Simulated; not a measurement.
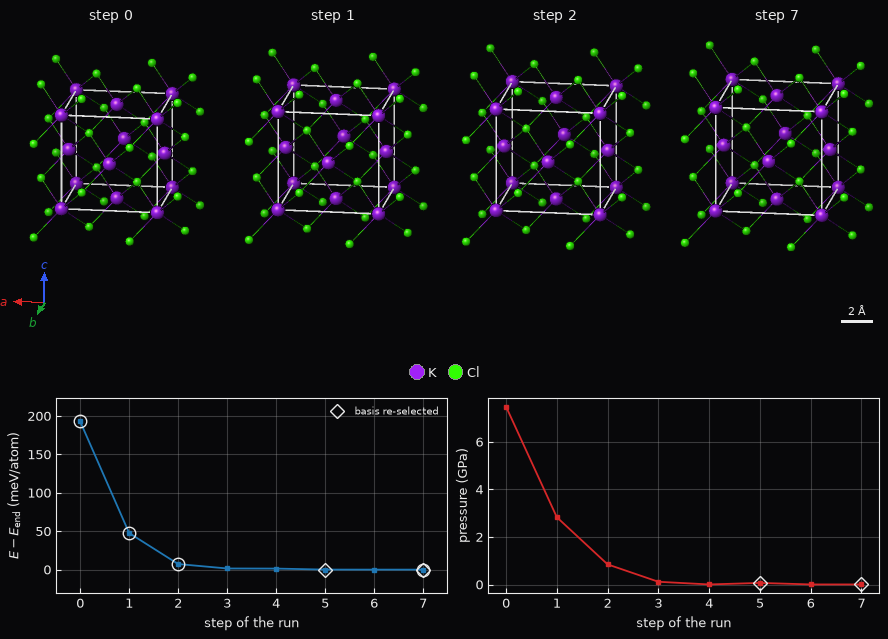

Frames of a relaxation of a crystal of KCl (built on the BP-216 type type), marked on the history of the run. The picture is a ball-and-stick view of the conventional cell (4 times the calculation's cell), seen from a free direction. Lengths and directions refer to the drawn axes.

Theory: DFT, PBEsol, plane waves, PAW. (plane-wave cutoff 420 eV; k-point mesh 6 × 6 × 6; occupations fermi dirac; smearing width 0.03 eV; no spin polarisation; cell and atoms relaxed; force threshold 0.01 eV/Å; at most 120 steps)

Q: Describe the path.

A: Over 5 accepted moves (7 points after the start) the energy falls by 193 meV per atom. All forces vanish by symmetry, so only the cell relaxes. The pressure goes from 7.48 to 0.01 GPa. At 2 points the geometry stayed and the basis and grid were re-selected for the new cell (energy shift of 1.3 meV per atom at most each time). No atom moves by more than 0.005 Å relative to the cell. The volume changes by +35.4 %, with a = b = c 6.284 → 6.952 Å (+10.6 %). Among the contacts that change: Cl–K 2.721 → 3.010 Å. The space group stays F-43m (No. 216). Cost: 3.6 s on 2 threads of AMD EPYC 7R13 Processor (Zen 3) (shared host), peak memory 0.54 GiB. Energy changes below include the shifts from bases selected anew. From step 0 to 1: volume +15.3 %, energy −145 meV per atom. From step 1 to 2: volume +10.3 %, energy −40.3 meV per atom. From step 2 to 7: volume +6.4 %, energy −7.3 meV per atom.

| step | E − E(0), meV/atom | pressure, GPa | volume, Å³/atom | note |
| --- | --- | --- | --- | --- |
| 0 | 0.00 | 7.48 | 31.015 |  |
| 1 | -145.36 | 2.83 | 35.775 |  |
| 2 | -185.71 | 0.85 | 39.452 |  |
| 3 | -191.47 | 0.12 | 41.425 |  |
| 4 | -191.60 | 0.01 | 41.777 |  |
| 5 | -192.91 | 0.07 | 41.777 | same geometry, new basis |
| 6 | -192.96 | 0.01 | 41.994 |  |
| 7 | -192.96 | 0.01 | 41.994 | same geometry, new basis |
